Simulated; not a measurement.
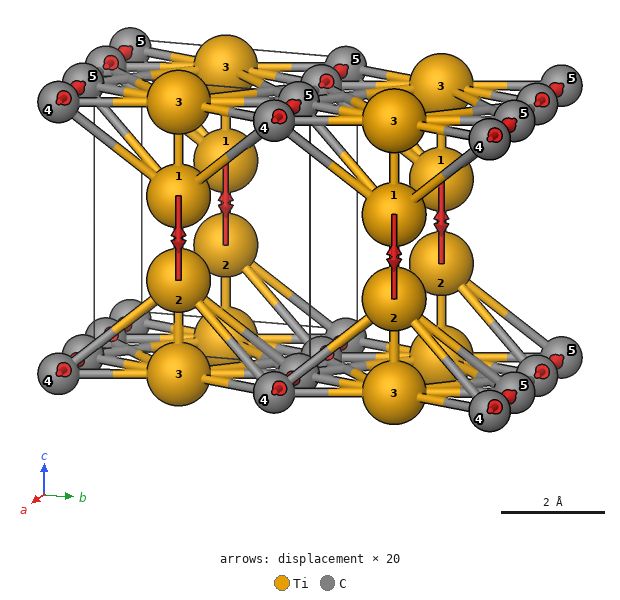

A relaxation of crystalline Ti3C2 (a generated structure, set up in Pmmm) (coarse preliminary run). The starting structure is drawn; red arrows show the displacements (the part carried along by the change of the cell is left out), magnified 20 times.

A ball-and-stick model of the cell of the calculation, repeated 2 × 2 × 1 with one cell outlined, seen slightly off an axis.

These are results of DFT PBE, scalar-relativistic, plane waves, PAW, not measurements.

Input
```yaml
crystal:
  lattice:
    - [2.86242792, 0.0, 0.0]
    - [0.0, 4.44058244, 0.0]
    - [0.0, 0.0, 5.480029]
  atoms:
    - { symbol: Ti, position: [0.5, 0.5, 0.65538179] }
    - { symbol: Ti, position: [0.5, 0.5, 0.34461821] }
    - { symbol: Ti, position: [0.5, 0.5, 0.0] }
    - { symbol: C, position: [0.75918152, 0.0, 0.0] }
    - { symbol: C, position: [0.24081848, 0.0, 0.0] }
basis:
  ecutwfc: 420
kpoints:
  mp_grid: { grid: [6, 4, 4] }
hamiltonian:
  xc: pbe
scf:
  occupations: { method: gaussian, width: 0.1 }
  lower_state_search: "off"
output:
  forces: true
  stress: true
  eigenvalues: true
relax:
  adjacent_minimum: "off"
  f_tol: 0.04
  max_steps: 70
  cell: { stress_tol: 0.4 }
```

Run as
```bash
dft run input.yaml --threads 1 --pin off --max-ram 2560MiB --backend cpu --events-out ev --progress --plain --runs-dir out
```

Q: What did the optimiser do to the structure, and how much energy did it gain?

A: The largest moves relative to the cell, 0.059 Å, are those of Ti1 and Ti2. Ti1 goes along −c. Largest moves by element: Ti 0.059 Å, C 0.031 Å. The volume changes by +27.6 %, with a 2.862 → 2.653 Å (−7.3 %), b 4.441 → 4.380 Å (−1.4 %), c 5.480 → 7.649 Å (+39.6 %). Near-neighbour distances that change, for instance: Ti1–Ti3 1.889 → 2.695 Å, Ti1–Ti2 1.703 → 2.259 Å, Ti1–C4 3.008 → 3.534 Å, Ti1–Ti1 2.862 → 2.653 Å. Near contacts open, among them: Ti1–Ti3 (1.89 → 2.69 Å), Ti2–Ti3 (1.89 → 2.69 Å). Bond angles that change, for instance: C4–Ti3–C4 143.0° → 146.6°, Ti3–C5–Ti3 143.0° → 146.6°. The space group stays Pmmm (No. 47). After 12 accepted moves (15 points after the start) the energy has fallen by 1057 meV per atom. Largest force component: 5.4 eV/Å at the start, 0.0063 eV/Å at the end. The pressure goes from 26.81 to 0.06 GPa. The line search rejected the trial step at point 13 of the run, counted from 0. The SCF was repeated twice at an unchanged geometry on a basis and grid sized afresh for the cell, which shifted the energy by 71.8 meV per atom at most. Cost: 29 s on 1 thread of AMD EPYC 9R45 96-Core Processor (Zen 5) (shared host), peak memory 0.43 GiB.
